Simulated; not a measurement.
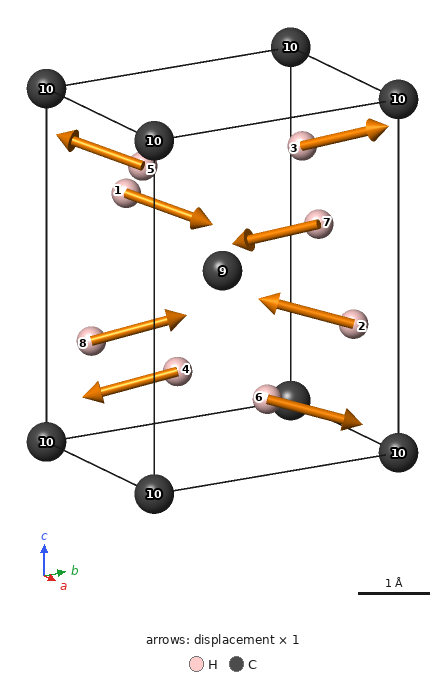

This is a relaxation of solid H4C (built on the Sn4Ir-68 type type). The starting structure is drawn; orange arrows show the displacements (the part carried along by the change of the cell is left out), at their true length.

A ball-and-stick model of the cell of the calculation, seen slightly off an axis.

The calculation used an electronic-structure code, DFT, PBEsol, plane waves, PAW. (plane-wave cutoff 420 eV; k-point mesh 6 × 6 × 4; occupations fermi dirac; smearing width 0.03 eV; no spin polarisation; cell and atoms relaxed; force threshold 0.01 eV/Å; at most 120 steps)

### Atoms of which element are displaced furthest, and by how much?

Hydrogen: up to 1.41 Å, against 0.00 Å for carbon.

### What happened in the run?

The largest moves relative to the cell, 1.41 Å, are those of 8 atoms (H1, H2, H3, H4 and others). H5 goes along [−3 −2 1]. C stays in place. The drawn cell changes as follows: a = b 5.341 → 4.764 Å (−10.8 %), c 5.079 → 5.726 Å (+12.7 %), γ 122.7° → 100.8°; the volume changes by +4.8 %. Among the contacts that change: H1–C9 2.226 → 1.098 Å. New near contacts form, among them: H1–C9 (2.23 → 1.10 Å), H2–C9 (2.23 → 1.10 Å), H3–C10 (2.23 → 1.10 Å), H4–C10 (2.23 → 1.10 Å). The space group stays Ccce (No. 68). Over 34 accepted moves (39 points after the start) the energy falls by 2770 meV per atom. Largest force component: 0.85 eV/Å at the start, 0.0036 eV/Å at the end. Pressure: −20.13 GPa at the start and 0.01 GPa at the end. At 5 points the geometry stayed and the basis and grid were re-selected for the new cell (energy shift of 1.9 meV per atom at most each time). The run took 51 s on 4 threads of Arm Neoverse V1, with other jobs on the host, peak memory 0.43 GiB.

Limits of the set-up: without a dispersion correction the spacing of layers or molecules that only dispersion holds together is unreliable.
